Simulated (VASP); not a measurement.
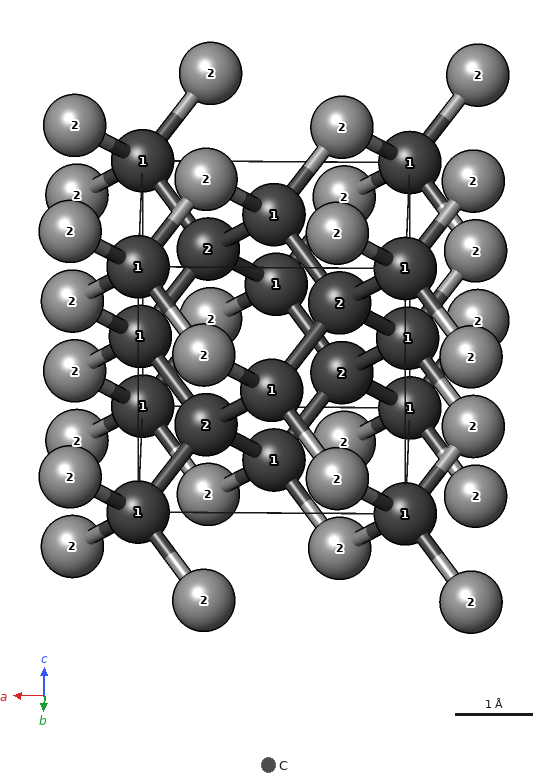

The input geometry (ball-and-stick view of the cell 4 times as large as that of the calculation, set on its symmetry axes, seen at an oblique angle; neighbours outside the cell are drawn fainter; atoms are numbered from 1 in the order of the input).

Geometry relaxation, with input and output: C

- system: C (2 atoms in the cell)
- method: DFT, plane waves, PAW, settings varied from a PBE run (VASP 6.6.1)

The structure was built on a prototype by a generator.

## OSZICAR
```
N       E                     dE             d eps       ncg     rms          rms(c)
DAV:   1     0.238776997536E+02    0.23878E+02   -0.54894E+03   720   0.179E+03
DAV:   2    -0.182374823671E+02   -0.42115E+02   -0.41401E+02  1005   0.231E+02
DAV:   3    -0.189691508550E+02   -0.73167E+00   -0.73167E+00   930   0.402E+01
DAV:   4    -0.189742505452E+02   -0.50997E-02   -0.50997E-02  1175   0.243E+00
DAV:   5    -0.189742581138E+02   -0.75686E-05   -0.75678E-05   945   0.586E-02    0.552E+00
DAV:   6    -0.184234379115E+02    0.55082E+00   -0.41715E-01   740   0.839E+00    0.322E+00
DAV:   7    -0.182382308356E+02    0.18521E+00   -0.46073E-01   770   0.892E+00    0.712E-01
DAV:   8    -0.182398383922E+02   -0.16076E-02   -0.46153E-03  1075   0.101E+00    0.429E-02
DAV:   9    -0.182398637337E+02   -0.25342E-04   -0.10096E-04   840   0.143E-01    0.229E-02
DAV:  10    -0.182398791427E+02   -0.15409E-04   -0.17332E-05  1020   0.776E-02    0.191E-03
DAV:  11    -0.182398790505E+02    0.92213E-07   -0.19696E-07   970   0.629E-03
   1 F= -.18239879E+02 E0= -.18239879E+02  d E =-.182399E+02
```

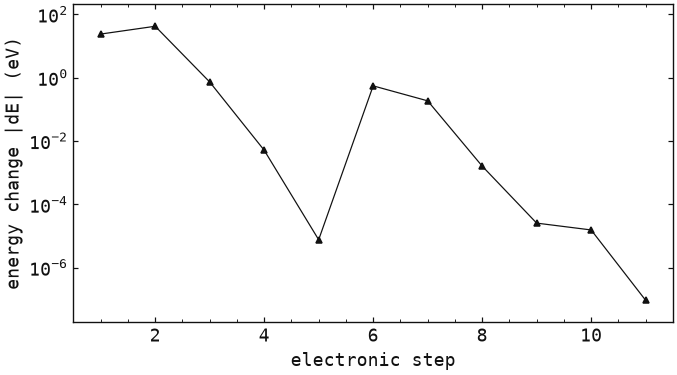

Convergence of the self-consistent field: energy change |dE| against the electronic step. It takes 11 electronic steps. The density is held fixed in the first few steps, and dE rises again when its update begins.

## Parts of OUTCAR
```
k-points           NKPTS =     72   k-points in BZ     NKDIM =     72   number of bands    NBANDS=      5

   NELECT =       8.0000    total number of electrons

   dimension x,y,z NGX =    20 NGY =   20 NGZ =   20
   dimension x,y,z NGXF=    40 NGYF=   40 NGZF=   40

  energy-cutoff  :      600.00
  volume of cell :       10.81
      direct lattice vectors                 reciprocal lattice vectors
     0.000000000  1.755144818  1.755144818    -0.284876778  0.284876778  0.284876778
     1.755144818  0.000000000  1.755144818     0.284876778 -0.284876778  0.284876778
     1.755144818  1.755144818  0.000000000     0.284876778  0.284876778 -0.284876778

 k-points in reciprocal lattice and weights: KPOINTS created by Atomic Simulation Env
   0.00000000  0.00000000  0.00000000       0.001
   0.08333333  0.00000000  0.00000000       0.005
   0.16666667  0.00000000  0.00000000       0.005
   0.25000000  0.00000000  0.00000000       0.005
   0.33333333  0.00000000  0.00000000       0.005
   0.41666667  0.00000000  0.00000000       0.005
   0.50000000  0.00000000  0.00000000       0.002
   0.08333333  0.08333333  0.00000000       0.003
   0.16666667  0.08333333  0.00000000       0.014
   0.25000000  0.08333333  0.00000000       0.014
   0.33333333  0.08333333  0.00000000       0.014
   0.41666667  0.08333333  0.00000000       0.014
   0.50000000  0.08333333  0.00000000       0.014
  -0.41666667  0.08333333  0.00000000       0.014
  -0.33333333  0.08333333  0.00000000       0.014
  -0.25000000  0.08333333  0.00000000       0.014
  -0.16666667  0.08333333  0.00000000       0.014
  -0.08333333  0.08333333  0.00000000       0.007
   0.16666667  0.16666667  0.00000000       0.003
   0.25000000  0.16666667  0.00000000       0.014
   0.33333333  0.16666667  0.00000000       0.014
   0.41666667  0.16666667  0.00000000       0.014
   0.50000000  0.16666667  0.00000000       0.014
  -0.41666667  0.16666667  0.00000000       0.014
  -0.33333333  0.16666667  0.00000000       0.014
  -0.25000000  0.16666667  0.00000000       0.014
  -0.16666667  0.16666667  0.00000000       0.007
   0.25000000  0.25000000  0.00000000       0.003
   0.33333333  0.25000000  0.00000000       0.014
   0.41666667  0.25000000  0.00000000       0.014
   0.50000000  0.25000000  0.00000000       0.014
  -0.41666667  0.25000000  0.00000000       0.014
  -0.33333333  0.25000000  0.00000000       0.014
  -0.25000000  0.25000000  0.00000000       0.007
   0.33333333  0.33333333  0.00000000       0.003
   0.41666667  0.33333333  0.00000000       0.014
   0.50000000  0.33333333  0.00000000       0.014
  -0.41666667  0.33333333  0.00000000       0.014
  -0.33333333  0.33333333  0.00000000       0.007
   0.41666667  0.41666667  0.00000000       0.003
   0.50000000  0.41666667  0.00000000       0.014
  -0.41666667  0.41666667  0.00000000       0.007
   0.50000000  0.50000000  0.00000000       0.002
   0.25000000  0.16666667  0.08333333       0.014
   0.33333333  0.16666667  0.08333333       0.028
   0.41666667  0.16666667  0.08333333       0.028
   0.50000000  0.16666667  0.08333333       0.028
  -0.41666667  0.16666667  0.08333333       0.014
   0.33333333  0.25000000  0.08333333       0.014
   0.41666667  0.25000000  0.08333333       0.028
   0.50000000  0.25000000  0.08333333       0.028
  -0.41666667  0.25000000  0.08333333       0.028
  -0.33333333  0.25000000  0.08333333       0.028
  -0.25000000  0.25000000  0.08333333       0.028
  -0.16666667  0.25000000  0.08333333       0.014
   0.41666667  0.33333333  0.08333333       0.014
   0.50000000  0.33333333  0.08333333       0.028
  -0.41666667  0.33333333  0.08333333       0.028
  -0.33333333  0.33333333  0.08333333       0.028
  -0.25000000  0.33333333  0.08333333       0.014
   0.50000000  0.41666667  0.08333333       0.014
  -0.41666667  0.41666667  0.08333333       0.028
  -0.33333333  0.41666667  0.08333333       0.014
  -0.41666667  0.50000000  0.08333333       0.007
   0.50000000  0.33333333  0.16666667       0.014
  -0.41666667  0.33333333  0.16666667       0.028
  -0.33333333  0.33333333  0.16666667       0.014
  -0.41666667  0.41666667  0.16666667       0.014
  -0.33333333  0.41666667  0.16666667       0.028
  -0.25000000  0.41666667  0.16666667       0.014
  -0.33333333  0.50000000  0.16666667       0.007
  -0.25000000  0.50000000  0.25000000       0.003

 E-fermi :  10.8232

 k-point     1 :       0.0000    0.0000    0.0000
  band No.  band energies     occupation
      1     -11.7266      2.00000
      2      10.4319      2.00000
      3      10.4319      2.00000
      4      10.4319      2.00000
      5      16.1549      0.00000

 k-point     2 :       0.0833    0.0000    0.0000
  band No.  band energies     occupation
      1     -11.5276      2.00000
      2       9.1559      2.00000
      3      10.0917      2.00000
      4      10.0917      2.00000
      5      16.6008      0.00000

 k-point     3 :       0.1667    0.0000    0.0000
  band No.  band energies     occupation
      1     -10.9334      2.00000
      2       6.5342      2.00000
      3       9.3565      2.00000
      4       9.3565      2.00000
      5      17.5633      0.00000

 k-point     4 :       0.2500    0.0000    0.0000
  band No.  band energies     occupation
      1      -9.9514      2.00000
      2       3.6013      2.00000
      3       8.6021      2.00000
      4       8.6021      2.00000
      5      18.4481      0.00000

 k-point     5 :       0.3333    0.0000    0.0000
  band No.  band energies     occupation
      1      -8.6019      2.00000
      2       0.7239      2.00000
      3       8.0051      2.00000
      4       8.0051      2.00000
      5      18.9335      0.00000

 [... the levels of 66 k-points are left out ...]

 k-point    72 :      -0.2500    0.5000    0.2500
  band No.  band energies     occupation
      1      -1.8287      2.00000
      2      -1.8287      2.00000
      3       1.6865      2.00000
      4       1.6865      2.00000
      5      21.2718      0.00000

  Total        1.4686261      1.4686261      1.4686261     -0.0000000     -0.0000000     -0.0000000
  in kB      217.5970241    217.5970241    217.5970241     -0.0000000     -0.0000000     -0.0000000
  external PRESSURE =     217.5970241 kB  Pullay stress =       0.0000000 kB

 POSITION                                       TOTAL-FORCE (eV/Angst)
 -----------------------------------------------------------------------------------
      0.00000      0.00000      0.00000        -0.000000     -0.000000     -0.000000
      0.87757      0.87757      0.87757         0.000000      0.000000      0.000000
 -----------------------------------------------------------------------------------
    total drift:                                0.000000      0.000000      0.000000

  FREE ENERGIE OF THE ION-ELECTRON SYSTEM (eV)
  ---------------------------------------------------
  free  energy   TOTEN  =       -18.2398790505 eV

  energy  without entropy=      -18.2398790505  energy(sigma->0) =      -18.23987905
```

## CONTCAR
```
C
   1.00000000000000
     0.0000000000000000    1.7551448183000000    1.7551448183000000
     1.7551448183000000    0.0000000000000000    1.7551448183000000
     1.7551448183000000    1.7551448183000000    0.0000000000000000
  C
     2
Direct
     0.0000000000000000    0.0000000000000000    0.0000000000000000
     0.2500000000000000    0.2500000000000000    0.2500000000000000

  0.00000000E+00  0.00000000E+00  0.00000000E+00
  0.00000000E+00  0.00000000E+00  0.00000000E+00
```

This output came from the following input.

## INCAR
```
ENCUT = 600.000000
SIGMA = 0.020000
EDIFF = 1.00e-07
EDIFFG = -5.00e-03
GGA = PE
PREC = Accurate
IBRION = 2
ISMEAR = -1
NELM = 120
NSW = 40
LASPH = .TRUE.
LCHARG = .FALSE.
LWAVE = .FALSE.
LREAL = .TRUE.
ISIF = 5
NBANDS = 5
```

## KPOINTS
```
KPOINTS created by Atomic Simulation Environment
0
Gamma
12 12 12
0 0 0
```

## POSCAR
```
C
 1.0000000000000000
     0.0000000000000000    1.7551448183000000    1.7551448183000000
     1.7551448183000000    0.0000000000000000    1.7551448183000000
     1.7551448183000000    1.7551448183000000    0.0000000000000000
 C
   2
Cartesian
  0.0000000000000000  0.0000000000000000  0.0000000000000000
  0.8775724091500000  0.8775724091500000  0.8775724091500000
```

Launched with:
```bash
mpirun -np 1 vasp_std
```

## Summary

| quantity | value |
| --- | --- |
| outcome | converged |
| space group (tolerance 0.01 Å) | Fd-3m (227) |
| electrons treated | 8 |
| free energy | −18.2399 eV |
| Fermi energy | 10.823 eV |
| pressure | 21.76 GPa |
| final volume | 10.81 Å³ |
| largest force (length of the vector) | under 0.001 eV/Å |
| hardware | 1 CPU thread, shared host |
| wall time | 5.3 s |
| peak memory | 0.11 GiB |

## Notes

Settings noted for this run: LREAL = .TRUE.; ISIF = 5; NBANDS changed. These settings are looser than, or depart from, a standard set-up, so the numbers are not reference values for this system.

Hardware used: one MPI rank of Intel Xeon Platinum 8488C. The machine was shared with other jobs.
